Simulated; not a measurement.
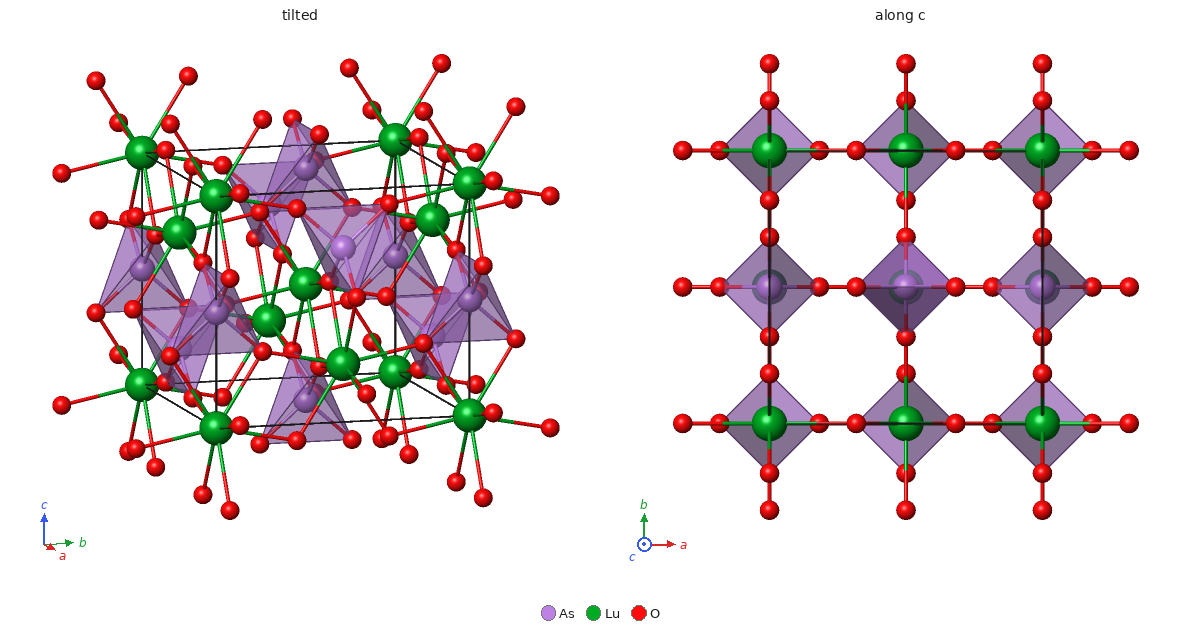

The crystal in a polyhedral representation, seen slightly off an axis and along the c axis. Atoms at the boundary of the conventional unit cell (the box) are drawn once for each face, edge or corner they touch. Some neighbours outside the box are added.

LuAsO₄, space group I4_1/amd (No. 141), a = 7.050 Å, b = 7.050 Å, c = 6.290 Å, α = 90.00°, β = 90.00°, γ = 90.00°. Its origin is a structure type known for this compound. Earlier steps of the study may have refined or changed the cell and positions. The program was used for an electronic-structure calculation on it.

This one geometry was computed with an electronic-structure code (DFT, plane waves, PAW) at four levels of theory: PBE with spin-orbit coupling, PBEsol, r2SCAN and LDA.

Which level gives the highest pressure at this volume, and what does that say about its equilibrium volume?

Answer. Highest: PBE with spin-orbit coupling (-0.1 GPa), which points to the largest equilibrium volume. Lowest, with the smallest volume: LDA (-10.4 GPa). Levels within 0.5 GPa of each other can't be told apart.

How does the band gap change with the level of theory?

Answer. LDA: a gap of 3.49 eV on the k-mesh; PBEsol: a gap of 3.57 eV on the k-mesh; PBE with spin-orbit coupling: a gap of 3.67 eV on the k-mesh; r2SCAN: a gap of 4.32 eV on the k-mesh.

Collect the results in a table.

Answer.
| level | cutoff (eV) | k-mesh of the run's cell | gap (eV) | pressure (GPa) |
| --- | --- | --- | --- | --- |
| PBE with spin-orbit coupling | 420 | 6×6×6 | 3.67 | -0.1 |
| PBEsol | 420 | 6×6×6 | 3.57 | -5.3 |
| r2SCAN | 500 | 6×6×6 | 4.32 | -6.1 |
| LDA | 420 | 6×6×6 | 3.49 | -10.4 |

Gaps are taken on the k-mesh, the band path or extra points of each run.

Wall-clock times with 12 atoms in the input: PBEsol single point, 5.4 s; LDA single point, 5.6 s; r2SCAN single point, 12 s; PBE single point with spin-orbit coupling, 50 s. They ran on 4 threads of Intel Xeon Gold 6455B (Sapphire Rapids). Launch command: `dft run input.yaml --threads 4 --pin off --max-ram 8192MiB --backend cpu --events-out ev --progress --plain --runs-dir out`. This isn't a like-for-like benchmark. The hosts were shared with other jobs. The program was a development build.
